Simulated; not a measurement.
System: Ge7SbTe8.

Input

```
crystal:
  lattice:
    - [-4.2272132625, 7.3217481451, 0.0]
    - [-8.454426525, 0.0, 0.0]
    - [-4.2272132625, 2.440582715, 7.3361790252]
  atoms:
    - { symbol: Sb, position: [0.494375391, -0.005624609, 0.516873827] }
    - { symbol: Ge, position: [0.0046080852, 0.0022210009, 0.4885628287] }
    - { symbol: Ge, position: [0.5046175995, 0.0046175995, 0.9886752973] }
    - { symbol: Ge, position: [0.0020895038, 0.0046175995, 0.9886752973] }
    - { symbol: Ge, position: [0.5022210009, 0.5046080852, 0.4885628287] }
    - { symbol: Ge, position: [0.0046080852, 0.5046080852, 0.4885628287] }
    - { symbol: Ge, position: [0.5046175995, 0.5020895038, 0.9886752973] }
    - { symbol: Ge, position: [-0.0053368383, 0.4946631617, 1.0160105149] }
    - { symbol: Te, position: [0.7377317036, 0.2377317036, 0.7868048891] }
    - { symbol: Te, position: [0.2341868049, 0.2408733242, 0.790753066] }
    - { symbol: Te, position: [0.7442071862, 0.2442071862, 0.2804057862] }
    - { symbol: Te, position: [0.2311798413, 0.2442071862, 0.2804057862] }
    - { symbol: Te, position: [0.7408733242, 0.7341868049, 0.790753066] }
    - { symbol: Te, position: [0.2341868049, 0.7341868049, 0.790753066] }
    - { symbol: Te, position: [0.7442071862, 0.7311798413, 0.2804057862] }
    - { symbol: Te, position: [0.2376267118, 0.7376267118, 0.2871198647] }
basis:
  ecutwfc: 420
kpoints:
  mp_grid: { grid: [6, 6, 6] }
  band_path: { path: [[0.0, 0.0, 0.0], [0.05, 0.0, 0.0]], npoints: 1 }
hamiltonian:
  xc: pbe
  dispersion: d3bj
scf:
  occupations: { method: gaussian, width: 0.1 }
  n_extra_bands: 11
output:
  forces: true
  stress: true
  eigenvalues: true
  write_density: true
  write_potential: true
  elf: true
  volumetric_format: npy
```

Launched as:

```sh
dft run input.yaml --threads 4 --pin off --max-ram 10240MiB --backend cpu --events-out ev --progress --plain --runs-dir out
```

Below, planes, directions and counts refer to the conventional cell (a = 8.45 Å, b = 8.45 Å, c = 22.01 Å, α = 90.00°, β = 90.00°, γ = 120.00°).

Space group R3m; a generated structure, not necessarily the stable one; computed without spin polarisation.

Level of theory: DFT PBE+D3(BJ), scalar-relativistic, plane waves, PAW.

**Predict the valence pseudo-density and electron localisation function between the atoms.**

Ge–Te (2.84 Å): ρ at the midpoint is about 0.34 e/Å³; the ELF peaks at about 0.70 in the valence shell of Te, 1.3 Å from its nucleus, and is about 0.65 at the midpoint.
Sb–Te (3.05 Å): ρ is about 0.29 e/Å³ halfway; the ELF peaks at about 0.65 in the valence shell of Te, 1.3 Å from its nucleus, and is about 0.55 at the midpoint.
Ge–Te (2.92 Å): the density is about 0.29 e/Å³ at the midpoint; the ELF peaks at about 0.65 in the valence shell of Te, 1.3 Å from its nucleus, and is about 0.60 at the midpoint.
Ge–Te (3.07 Å): ρ is about 0.22 e/Å³ halfway; the ELF is about 0.45 at the midpoint.

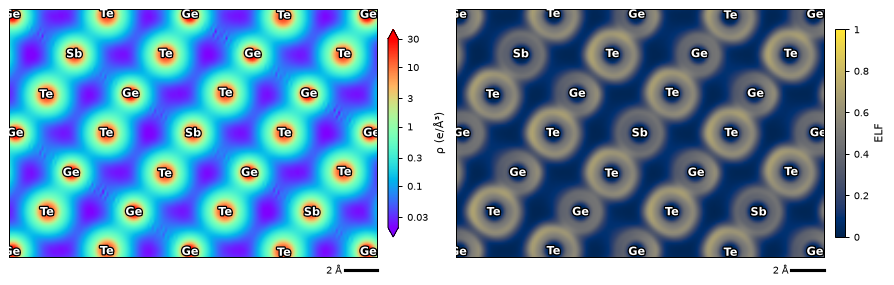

Computed valence pseudo-density and electron localisation function on the (110) plane of the conventional cell, in this order. 

The density is the valence pseudo-density of a PAW calculation; it isn't the true density close to the nuclei.

Time and hardware: the run behind this (16 atoms in its input) took 81 s of wall time on 4 threads of Intel Xeon Platinum 8375C (Ice Lake), with a peak memory of 2.5 GiB. The host was shared with other jobs. The program was a development build.
